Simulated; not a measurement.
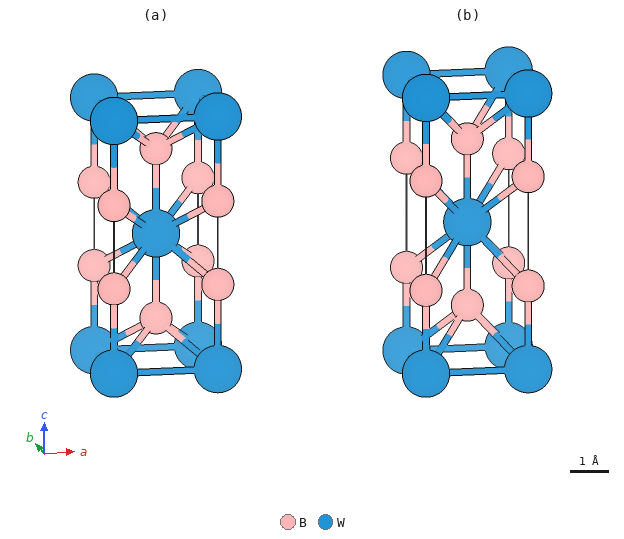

The structure of a crystal of B2W (built on the MoSi2 (C11b)_139 type) (coarse preliminary run) before (left) and after (right) a relaxation, at one scale.

Style: ball-and-stick. Shown: the conventional cell (2 times the calculation's cell), slightly off an axis. Lengths and directions refer to the drawn axes.

Case: MoSi2 (C11b) type (I4/mmm, No. 139).

The calculation used DFT PBE, scalar-relativistic, plane waves, PAW. Settings: plane-wave cutoff 420 eV; k-point mesh 8 × 8 × 8; occupations gaussian; smearing width 0.1 eV; no spin polarisation; cell and atoms relaxed; force threshold 0.04 eV/Å; at most 70 steps.

**Summarise the run.**

After 7 accepted moves (8 points after the start) the energy has fallen by 0.527 eV per cell of the calculation. Largest force component: 0.74 eV/Å at the start, 0.0015 eV/Å at the end. Pressure: 27.84 GPa at the start and 0.03 GPa at the end. At 1 point the geometry stayed and the basis and grid were re-selected for the new cell (energy shift of 4.0 meV per cell of the calculation at most each time). The largest moves relative to the cell, 0.25 Å, are those of B atoms. W stays in place. Cell: a = b 2.803 → 2.758 Å (−1.6 %), c 6.876 → 7.502 Å (+9.1 %). Volume +5.7 %. Near-neighbour distances that change, for instance: B–B 2.269 → 2.977 Å, B–W 2.284 → 2.454 Å, W–W 2.803 → 2.758 Å, B–W 2.303 → 2.262 Å. Bond angles that change, for instance: W–B–W 120.4° → 105.3°, W–B–W 119.8° → 127.4°, W–B–W 75.7° → 68.4°. The space group stays I4/mmm (No. 139). The run took about 13 core-seconds on a shared host.
